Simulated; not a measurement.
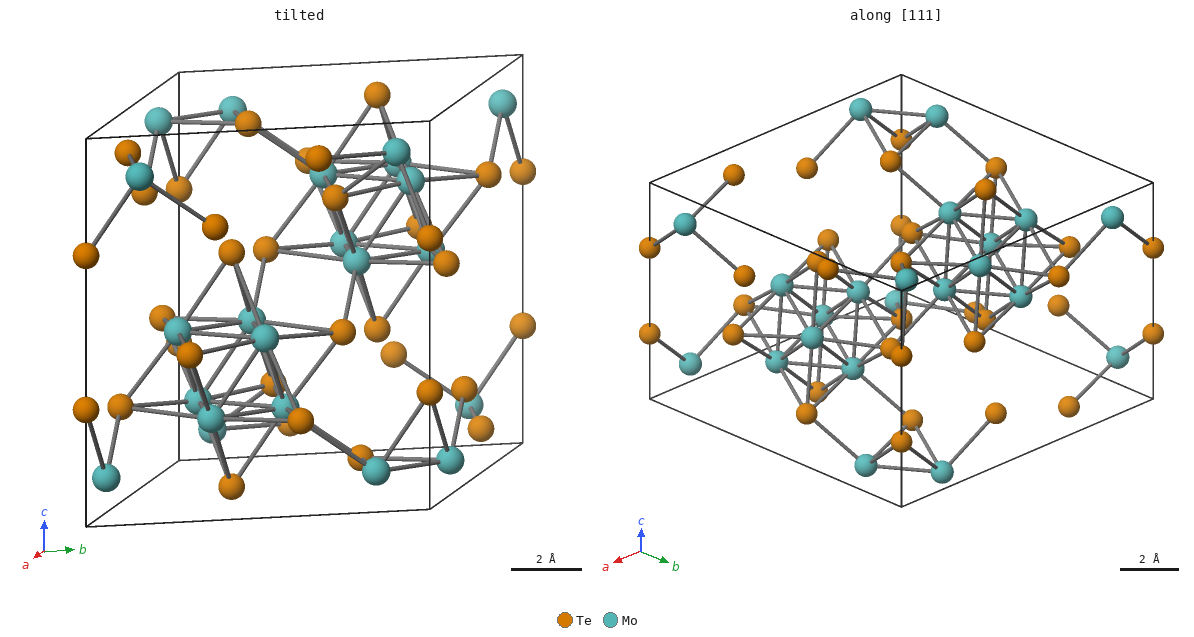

We look at a ball-and-stick model of the crystal slightly off an axis and along [111]. The edges of the conventional unit cell are marked. Cell: a = 10.179 Å, b = 10.179 Å, c = 11.324 Å, α = 90.00°, β = 90.00°, γ = 120.00°.

- This is Te4Mo3.
- The atoms follow space group R-3 (No. 148); the Bravais lattice is rhombohedral (trigonal R).
- Counting shared atoms by their share gives 24 Te, 18 Mo, or 42 atoms.
- About every Mo there are five Te and four Mo (about 2.7 to 2.8 Å to Te, 2.7 to 2.8 Å to Mo). Te takes two kinds of site: 6c with three Mo in a trigonal pyramidal arrangement at about 2.7 Å; 18f with four Mo at about 2.7 to 2.8 Å.
- The bonds build a three-dimensional framework.

The structure comes from a measured structure from the Crystallography Open Database. The cell was then strained or its atoms displaced on purpose. The atoms were relaxed in a fixed cell with DFT, PBE, plane-wave PAW, scalar-relativistic, frozen cores.

Timing: the run behind this (14 atoms in its input) needed 48 s of wall time on 4 threads of Intel Xeon Platinum 8375C (Ice Lake), with a peak memory of 1.7 GiB. The host was shared with other jobs. The program was a development build.
